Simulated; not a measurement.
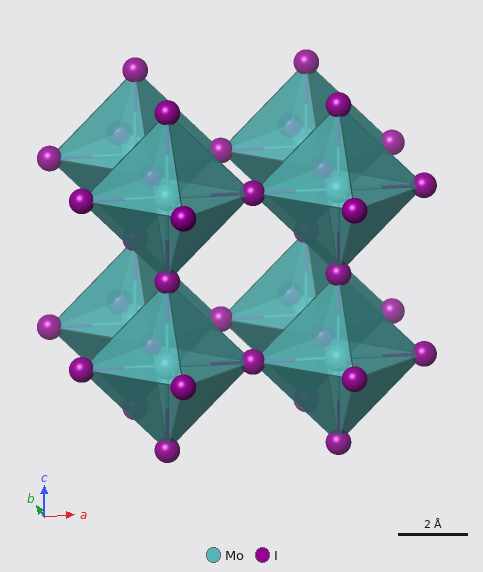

A crystal of MoI3 (a generated structure, set up in Pm-3m), before the relaxation. A polyhedral model of the cell of the calculation, seen slightly off an axis.

Case: cell and atoms relaxed from a first guess.

Level of theory: DFT, PBEsol, PAW with the program's default frozen-core files, scalar-relativistic.

Input
```yaml
crystal:
  lattice:
    - [5.1106516673, 0.0, 0.0]
    - [0.0, 5.1106516673, 0.0]
    - [0.0, 0.0, 5.1106516673]
  atoms:
    - { symbol: Mo, position: [0.0, 0.0, 0.0] }
    - { symbol: I, position: [0.5, 0.0, 0.0] }
    - { symbol: I, position: [0.0, 0.5, 0.0] }
    - { symbol: I, position: [0.0, 0.0, 0.5] }
kpoints:
  mp_grid: { grid: [7, 7, 7] }
scf:
  occupations: { method: fermi_dirac, width: 0.08 }
hamiltonian:
  xc: pbesol
  pseudopotentials: { kind: paw }
output:
  forces: true
  stress: true
relax:
  f_tol: 0.005
  max_steps: 80
  cell: {}
```

Launched with:
```bash
dft run input.yaml --threads 1 --pin off --max-ram 3072MiB --backend cpu --events-out ev --progress --plain --runs-dir out
```

Where does the relaxation end?

Answer. Over 4 accepted moves (5 points after the start) the energy falls by 0.929 eV per cell of the calculation. All forces vanish by symmetry, so only the cell relaxes. The pressure goes from 12.59 to 0.02 GPa. At 1 point the geometry stayed and the basis and grid were re-selected for the new cell (energy shift of 3.2 meV per cell of the calculation at most each time). The atoms keep their places relative to the cell (all moves are under 0.005 Å). Cell: a = b = c 5.111 → 5.452 Å (+6.7 %). Volume +21.4 %. Some distances before and after: Mo1–I2 2.555 → 2.726 Å. The space group stays Pm-3m (No. 221).

Final geometry:

```
Mo I
1.0
     5.45207    0.00000    0.00000
     0.00000    5.45207    0.00000
     0.00000    0.00000    5.45207
Mo I
1 3
Direct
  0.00000 0.00000 0.00000
  0.50000 0.00000 0.00000
  0.00000 0.50000 0.00000
  0.00000 0.00000 0.50000
```

After the run, drawn alike:

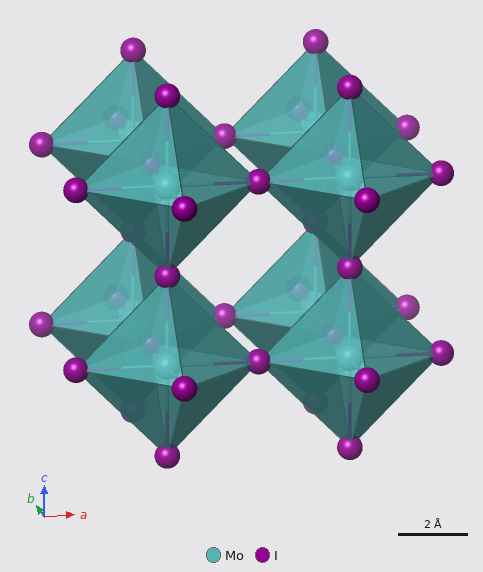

Limits of the set-up: an odd number of electrons was run without spin polarisation, which fails if the electron would localise.

Time and hardware: the run behind this (4 atoms in its input) took 17 s (wall time) on one thread of Intel Xeon 6975P-C (Granite Rapids), with a peak memory of 0.51 GiB. The host was shared, so the time is rough. The program was a development build.
